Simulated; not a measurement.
**AlGaO3: a closer look at a trial structure**

This session takes a relaxed cell of AlGaO3 and sets out to locate the band edges and the effective masses.

Computed with an electronic-structure code (DFT PBE, scalar-relativistic, plane waves, PAW, unless a step's input says otherwise).

**1. The structure to begin with**

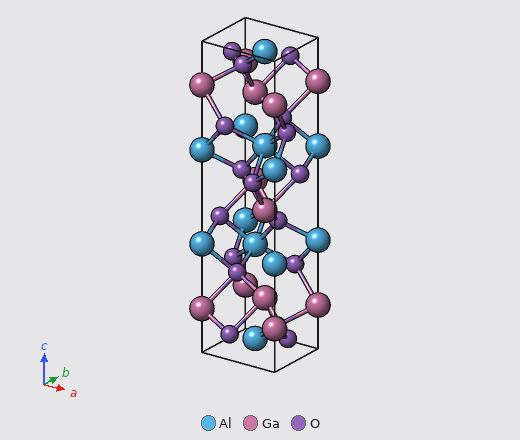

Start, viewed slightly off an axis; aluminium blue, gallium pink, oxygen purple. The cell drawn here is the conventional one.

Coordinates:

```
CELL_PARAMETERS angstrom
2.46451 1.42289 4.46665
-2.46451 1.42289 4.46665
0.00000 -2.84577 4.46665
ATOMIC_POSITIONS crystal
Al 0.34885 0.34885 0.34885
Al 0.65115 0.65115 0.65115
Ga 0.14062 0.14062 0.14062
Ga 0.85938 0.85938 0.85938
O 0.26394 0.55237 0.94285
O 0.55237 0.94285 0.26394
O 0.94285 0.26394 0.55237
O 0.73606 0.44763 0.05715
O 0.44763 0.05715 0.73606
O 0.05715 0.73606 0.44763
```

The cell was relaxed beforehand at this level, from a generated guess; it needn't be the stable form of this composition. At a tolerance of 0.02 Å it has space group R-3 (No. 148); it has 9.40 Å³/atom, an uncorrected energy of -2.38 eV/atom over the elements and, on its mesh, gap 3.79 eV.

**2. Seeking the band edges over the whole zone**

Input file input.yaml:

```yaml
crystal:
  lattice:
    - [2.4645110799, 1.4228861354, 4.4666482915]
    - [-2.4645110799, 1.4228861354, 4.4666482915]
    - [0.0, -2.8457722708, 4.4666482915]
  atoms:
    - { symbol: Al, position: [0.3488455505, 0.3488455505, 0.3488455505] }
    - { symbol: Al, position: [0.6511544495, 0.6511544495, 0.6511544495] }
    - { symbol: Ga, position: [0.1406224851, 0.1406224851, 0.1406224851] }
    - { symbol: Ga, position: [0.8593775149, 0.8593775149, 0.8593775149] }
    - { symbol: O, position: [0.2639437477, 0.5523710015, 0.9428484633] }
    - { symbol: O, position: [0.5523710015, 0.9428484633, 0.2639437477] }
    - { symbol: O, position: [0.9428484633, 0.2639437477, 0.5523710015] }
    - { symbol: O, position: [0.7360562523, 0.4476289985, 0.0571515367] }
    - { symbol: O, position: [0.4476289985, 0.0571515367, 0.7360562523] }
    - { symbol: O, position: [0.0571515367, 0.7360562523, 0.4476289985] }
basis:
  ecutwfc: 420
kpoints:
  mp_grid: { grid: [6, 6, 6] }
  band_path: { path: [VBM, CBM], npoints: 2 }
hamiltonian:
  xc: pbe
scf:
  occupations: { method: gaussian, width: 0.02 }
output:
  forces: false
  stress: false
  eigenvalues: true
checkpoint:
  read: start.run
  write: ck
  compress: false
  write_wavefunctions: false
  write_every: 100000
```

The run is started by

```sh
$ dft run input.yaml --threads 1 --pin off --max-ram 2560MiB --backend cpu --events-out ev --progress --plain --runs-dir out
```

The log of the run:

```text
[... 51 lines left out ...]
SCF converged after 2 iterations
Free energy (F): -12054.665085 eV
Harris-Foulkes:  -12054.665085 eV  (|F-HF|=3.64e-9)
Internal energy: -12054.665085 eV  (E = F + TS)
E sigma→0 (E₀):  -12054.665085 eV
Fermi energy:    9.950397 eV
--- Per-component energies (eV) ---
  E_band       = -0.991417
  E_kinetic    = 1347.533499
  E_local      = -5820.979504  (includes V_loc(G=0)·N_el)
  E_nonlocal   = 1173.044700
  E_hartree    = 2561.458715
  E_xc         = -661.698655
  E_vxc        = -742.080443  (∫ρ·V_xc dr)
  E_paw        = -5883.395938  (= ΣΔE_a)
  E_vpaw       = -1081.441968  (= ΣTr[D̂ρ^β])
  E_aug_tail   = 0.014896  (compensation charges beyond the density's cutoff)
  E_ewald      = -4770.642798
  E_smearing   = -0.000000  (= −TS)
  E_closure    = 0.000000  (closes the sum)
  Σ components = -12054.665085   (vs F -12054.665085, Δ=0.00e0)
--- Band table (eV; the first three rows and the last of 40) ---
  k-point 0: bands = ["-10.7862", "-8.7522", "-8.6331", "-8.6331", "-8.5132", "-8.5132", "-4.5549", "-4.4431", "-4.4431", "-4.4420", "-4.4420", "-4.4058", "-4.4058", "-4.3401", "-4.0484", "-4.0484", "1.1255", "2.0133", "2.8335", "2.8335", "3.8921", "4.2618", "4.2618", "4.6598", "4.8626", "6.9294", "6.9294", "7.0823", "7.0823", "7.7207", "7.7207", "7.8766", "7.8766", "7.9180", "11.8446", "14.7109", "16.6103", "18.2880", "18.3608", "18.3608", "19.0048", "19.5455", "19.5455", "20.2928"]
  k-point 1: bands = ["-10.6594", "-8.8602", "-8.7244", "-8.6618", "-8.4948", "-8.4854", "-4.5524", "-4.4980", "-4.4792", "-4.4482", "-4.4341", "-4.3985", "-4.3709", "-4.3195", "-4.0955", "-4.0483", "1.2764", "1.8629", "2.5821", "3.3601", "3.5005", "4.1276", "4.9407", "5.1204", "5.4203", "6.3513", "6.7601", "6.9728", "7.1088", "7.1636", "7.4358", "7.7142", "7.9121", "8.0298", "12.5076", "14.7441", "16.8358", "17.8413", "17.9380", "18.3735", "18.9552", "19.8575", "19.9449", "20.4011"]
  k-point 2: bands = ["-10.3028", "-9.2533", "-8.8228", "-8.6701", "-8.4816", "-8.4691", "-4.5611", "-4.5407", "-4.4960", "-4.4806", "-4.4523", "-4.3924", "-4.3388", "-4.3117", "-4.1526", "-4.0539", "1.5272", "1.9498", "2.2860", "3.3937", "4.0607", "4.5746", "5.0675", "5.7821", "5.8850", "5.9124", "6.3391", "6.4336", "6.7489", "7.0514", "7.2183", "7.5319", "7.8399", "7.9805", "13.6547", "14.6011", "17.0209", "17.0848", "17.8065", "18.1710", "19.2357", "19.7678", "20.1029", "20.8514"]
  k-point 39: bands = ["-10.0108", "-9.7824", "-8.7071", "-8.7071", "-8.4387", "-8.4387", "-4.5179", "-4.4578", "-4.4578", "-4.4380", "-4.4380", "-4.4221", "-4.3705", "-4.3705", "-4.1443", "-4.1443", "2.1697", "2.4630", "3.7139", "3.9774", "3.9774", "4.0390", "4.0390", "4.0798", "5.6727", "5.8473", "6.3783", "6.3783", "6.4479", "6.4479", "7.5612", "7.5612", "7.8676", "7.8676", "14.1725", "14.8212", "15.7394", "18.0883", "19.1477", "19.2346", "19.2346", "19.6248", "20.1415", "20.1415"]
```

Run time: 27 s. Hardware: 1 thread of Intel Xeon Platinum 8259CL at 2.50GHz (Skylake/Cascade Lake), shared host; peak memory 0.47 GiB.

start.run is the saved state of the run that this one goes on from.

**3. Eigenvalues a small step from each edge**

input.yaml, as its differences from that of step 2:

```diff
@@ -20,3 +20,2 @@
   mp_grid: { grid: [6, 6, 6] }
-  band_path: { path: [VBM, CBM], npoints: 2 }
 hamiltonian:
@@ -29,2 +28,35 @@
   eigenvalues: true
+  eigenstates:
+    kpoints:
+      - [-0.15625, -0.03125, 0.119792]
+      - [-0.148405218, -0.039094782, 0.119792]
+      - [-0.164094782, -0.023405218, 0.119792]
+      - [-0.151720813, -0.026720813, 0.110733626]
+      - [-0.160779187, -0.035779187, 0.128850374]
+      - [-0.142032217, -0.017032217, 0.134009783]
+      - [-0.170467783, -0.045467783, 0.105574217]
+      - [-0.147500282, -0.03359448, 0.113386762]
+      - [-0.164999718, -0.02890552, 0.126197238]
+      - [-0.14064941, -0.026743608, 0.129845491]
+      - [-0.17185059, -0.035756392, 0.109738509]
+      - [-0.14299389, -0.01799389, 0.123440253]
+      - [-0.16950611, -0.04450611, 0.116143747]
+      - [-0.140897244, -0.024955619, 0.122770786]
+      - [-0.171602756, -0.037544381, 0.116813214]
+      - [0.0, 0.0, 0.0]
+      - [0.007844782, -0.007844782, 0.0]
+      - [-0.007844782, 0.007844782, 0.0]
+      - [0.004529187, 0.004529187, -0.009058374]
+      - [-0.004529187, -0.004529187, 0.009058374]
+      - [0.014217783, 0.014217783, 0.014217783]
+      - [-0.014217783, -0.014217783, -0.014217783]
+      - [0.008749718, -0.00234448, -0.006405238]
+      - [-0.008749718, 0.00234448, 0.006405238]
+      - [0.01560059, 0.004506392, 0.010053491]
+      - [-0.01560059, -0.004506392, -0.010053491]
+      - [0.01325611, 0.01325611, 0.003648253]
+      - [-0.01325611, -0.01325611, -0.003648253]
+      - [0.015352756, 0.006294381, 0.002978786]
+      - [-0.015352756, -0.006294381, -0.002978786]
+    e_range: [-5.277411, 5.277411]
 checkpoint:
```

The run is started by

```sh
$ dft run input.yaml --threads 1 --pin off --max-ram 2560MiB --backend cpu --events-out ev --progress --plain --runs-dir out
```

The log of the run:

```text
[... 32 lines left out ...]
SCF 1 converged in 2 iterations: F = -12054.665085 eV  dr2 = 5.08e-9
NSCF: frozen V_eff on 30 k-points
SCF converged after 2 iterations
Free energy (F): -12054.665085 eV
Harris-Foulkes:  -12054.665085 eV  (|F-HF|=3.64e-9)
Internal energy: -12054.665085 eV  (E = F + TS)
E sigma→0 (E₀):  -12054.665085 eV
Fermi energy:    9.950397 eV
--- Per-component energies (eV) ---
  E_band       = -0.991417
  E_kinetic    = 1347.533499
  E_local      = -5820.979504  (includes V_loc(G=0)·N_el)
  E_nonlocal   = 1173.044700
  E_hartree    = 2561.458715
  E_xc         = -661.698655
  E_vxc        = -742.080443  (∫ρ·V_xc dr)
  E_paw        = -5883.395938  (= ΣΔE_a)
  E_vpaw       = -1081.441968  (= ΣTr[D̂ρ^β])
  E_aug_tail   = 0.014896  (compensation charges beyond the density's cutoff)
  E_ewald      = -4770.642798
  E_smearing   = -0.000000  (= −TS)
  E_closure    = 0.000000  (closes the sum)
  Σ components = -12054.665085   (vs F -12054.665085, Δ=0.00e0)
--- Band table (eV; the first three rows and the last of 40) ---
  k-point 0: bands = ["-10.7862", "-8.7522", "-8.6331", "-8.6331", "-8.5132", "-8.5132", "-4.5549", "-4.4431", "-4.4431", "-4.4420", "-4.4420", "-4.4058", "-4.4058", "-4.3401", "-4.0484", "-4.0484", "1.1255", "2.0133", "2.8335", "2.8335", "3.8921", "4.2618", "4.2618", "4.6598", "4.8626", "6.9294", "6.9294", "7.0823", "7.0823", "7.7207", "7.7207", "7.8766", "7.8766", "7.9180", "11.8446", "14.7109", "16.6103", "18.2880", "18.3608", "18.3608", "19.0048", "19.5455", "19.5455", "20.2928"]
  k-point 1: bands = ["-10.6594", "-8.8602", "-8.7244", "-8.6618", "-8.4948", "-8.4854", "-4.5524", "-4.4980", "-4.4792", "-4.4482", "-4.4341", "-4.3985", "-4.3709", "-4.3195", "-4.0955", "-4.0483", "1.2764", "1.8629", "2.5821", "3.3601", "3.5005", "4.1276", "4.9407", "5.1204", "5.4203", "6.3513", "6.7601", "6.9728", "7.1088", "7.1636", "7.4358", "7.7142", "7.9121", "8.0298", "12.5076", "14.7441", "16.8358", "17.8413", "17.9380", "18.3735", "18.9552", "19.8575", "19.9449", "20.4011"]
  k-point 2: bands = ["-10.3028", "-9.2533", "-8.8228", "-8.6701", "-8.4816", "-8.4691", "-4.5611", "-4.5407", "-4.4960", "-4.4806", "-4.4523", "-4.3924", "-4.3388", "-4.3117", "-4.1526", "-4.0539", "1.5272", "1.9498", "2.2860", "3.3937", "4.0607", "4.5746", "5.0675", "5.7821", "5.8850", "5.9124", "6.3391", "6.4336", "6.7489", "7.0514", "7.2183", "7.5319", "7.8399", "7.9805", "13.6547", "14.6011", "17.0209", "17.0848", "17.8065", "18.1710", "19.2357", "19.7678", "20.1029", "20.8514"]
  k-point 39: bands = ["-10.0108", "-9.7824", "-8.7071", "-8.7071", "-8.4387", "-8.4387", "-4.5179", "-4.4578", "-4.4578", "-4.4380", "-4.4380", "-4.4221", "-4.3705", "-4.3705", "-4.1443", "-4.1443", "2.1697", "2.4630", "3.7139", "3.9774", "3.9774", "4.0390", "4.0390", "4.0798", "5.6727", "5.8473", "6.3783", "6.3783", "6.4479", "6.4479", "7.5612", "7.5612", "7.8676", "7.8676", "14.1725", "14.8212", "15.7394", "18.0883", "19.1477", "19.2346", "19.2346", "19.6248", "20.1415", "20.1415"]
```

Wall time 10 s (1 thread of Intel Xeon Platinum 8259CL at 2.50GHz (Skylake/Cascade Lake), shared host); peak memory 0.47 GiB.

The search puts the valence top at k = (-0.156, -0.031, 0.120) and the conduction bottom at (0.000, 0.000, 0.000), 3.78 eV apart.

Effective masses from the curvature, by central differences over 0.02 1/Å, in electron masses along Cartesian directions (n/a: flat, of the wrong sign, or not an extremum):

```tsv
carrier	band	x	y	z	[110]	[101]	[011]	[111]
hole	34	1.70	1.49	1.68	2.63	3.47	1.29	3.05
electron	35	0.31	0.31	0.30	0.31	0.31	0.31	0.31
```

**4. What came out**

```
                                     quantity                                           value
                            gap over the zone                               3.78 eV, indirect
valence top, conduction bottom (fractional k)  (-0.156, -0.031, 0.120), (0.000, 0.000, 0.000)
                                  hole masses    1.29 to 3.47 m0 along the directions sampled
                              electron masses    0.30 to 0.31 m0 along the directions sampled
```

**Reading.** The curvatures give 0.30 m0 for electrons and 1.29 to 3.47 m0 for holes. These cover the sampled directions only.
